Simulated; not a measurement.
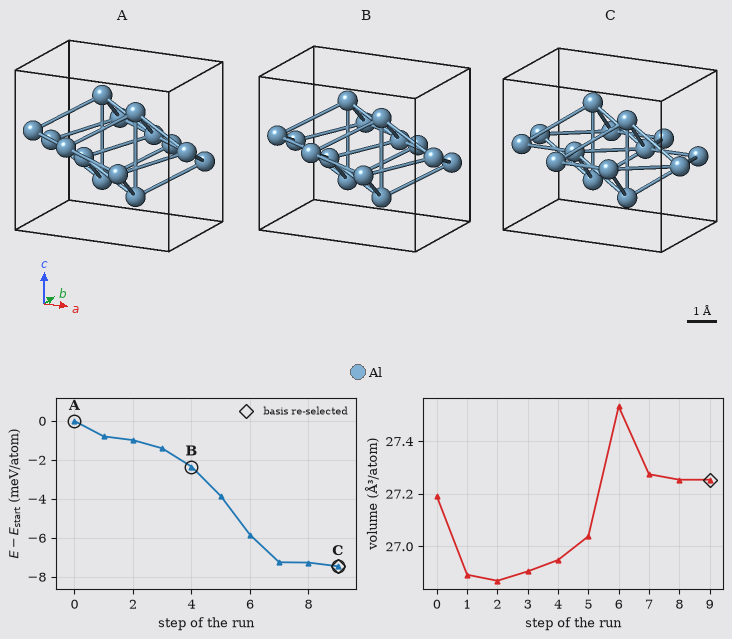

Frames of a relaxation of crystalline Al (a generated structure, set up in P-31m), marked on the history of the run. A ball-and-stick model of the cell of the calculation, seen from a free direction.

The calculation used an electronic-structure code, DFT PBE, scalar-relativistic, plane waves, PAW.

Input
```yaml
crystal:
  lattice:
    - [7.482852323, 0.0, 0.0]
    - [-3.7414261615, 6.4803402045, 0.0]
    - [0.0, 0.0, 5.6073991815]
  atoms:
    - { symbol: Al, position: [0.3333333333, 0.6666666667, 0.2350507701] }
    - { symbol: Al, position: [0.3333333333, 0.6666666667, 0.7649492299] }
    - { symbol: Al, position: [0.6666666667, 0.3333333333, 0.7649492299] }
    - { symbol: Al, position: [0.6666666667, 0.3333333333, 0.2350507701] }
    - { symbol: Al, position: [0.3310825759, 0.0, 0.5606817749] }
    - { symbol: Al, position: [0.0, 0.3310825759, 0.5606817749] }
    - { symbol: Al, position: [0.6689174241, 0.6689174241, 0.5606817749] }
    - { symbol: Al, position: [0.0, 0.6689174241, 0.4393182251] }
    - { symbol: Al, position: [0.6689174241, 0.0, 0.4393182251] }
    - { symbol: Al, position: [0.3310825759, 0.3310825759, 0.4393182251] }
basis:
  ecutwfc: 420
kpoints:
  mp_grid: { grid: [6, 6, 8] }
hamiltonian:
  xc: pbe
scf:
  occupations: { method: gaussian, width: 0.1 }
output:
  forces: true
  stress: true
  eigenvalues: true
  write_density: true
  write_potential: true
  elf: true
  volumetric_format: npy
relax:
  adjacent_minimum: "off"
  f_tol: 0.01
  max_steps: 80
  cell: { stress_tol: 0.05 }
```

Run as
```bash
dft run input.yaml --threads 1 --pin off --max-ram 2560MiB --backend cpu --events-out ev --progress --plain --runs-dir out
```

Question: Describe the path.

Answer: The largest moves relative to the cell, 0.32 Å, are those of Al5, Al6, Al7, Al8, Al9 and Al10. Al5 goes along −c. The volume changes by +0.2 %, with a = b 7.483 → 7.705 Å (+3.0 %), c 5.607 → 5.301 Å (−5.5 %). Some distances before and after: Al1–Al2 2.971 → 2.720 Å, Al1–Al10 2.752 → 2.900 Å, Al5–Al9 2.618 → 2.549 Å, Al1–Al2 (another image) 2.636 → 2.580 Å. Bond angles that change, for instance: Al2–Al7–Al8 170.8° → 152.3°, Al2–Al7–Al9 71.1° → 63.7°, Al8–Al7–Al9 113.3° → 120.0°. The space group (tolerance 0.01 Å) goes from P-31m (No. 162) to P6/mmm (No. 191). Over 8 accepted moves (9 points after the start) the energy falls by 7.5 meV per atom. The largest force component goes from 0.034 to 0.001 eV/Å. Pressure: −0.31 GPa at the start and 0.01 GPa at the end. The SCF was repeated once at an unchanged geometry on a basis and grid sized afresh for the cell, which shifted the energy by 0.2 meV per atom at most. The run took 7.2 min on 1 thread of Intel(R) Xeon(R) Processor @ 2.50GHz (Skylake/Cascade Lake), with other jobs on the host, peak memory 0.62 GiB. Energy changes below include the shifts from bases selected anew. From step 0 to 4: Al atoms move most (0.06 Å), volume −0.9 %, energy −2.3 meV per atom. From step 4 to 9: Al atoms move most (0.26 Å), volume +1.1 %, energy −5.1 meV per atom.

| step | E − E(0), meV/atom | largest force component, eV/Å | pressure, GPa | volume, Å³/atom | note |
| --- | --- | --- | --- | --- | --- |
| 0 | 0.00 | 0.0338 | -0.31 | 27.191 |  |
| 1 | -0.79 | 0.0181 | 0.07 | 26.892 |  |
| 2 | -0.98 | 0.0185 | 0.05 | 26.869 |  |
| 3 | -1.40 | 0.0309 | 0.02 | 26.905 |  |
| 4 | -2.34 | 0.0488 | 0.06 | 26.948 |  |
| 5 | -3.85 | 0.0540 | 0.06 | 27.039 |  |
| 6 | -5.84 | 0.1508 | -0.41 | 27.533 |  |
| 7 | -7.25 | 0.0121 | -0.03 | 27.275 |  |
| 8 | -7.26 | 0.0011 | 0.00 | 27.254 |  |
| 9 | -7.45 | 0.0010 | 0.01 | 27.254 | same geometry, new basis |
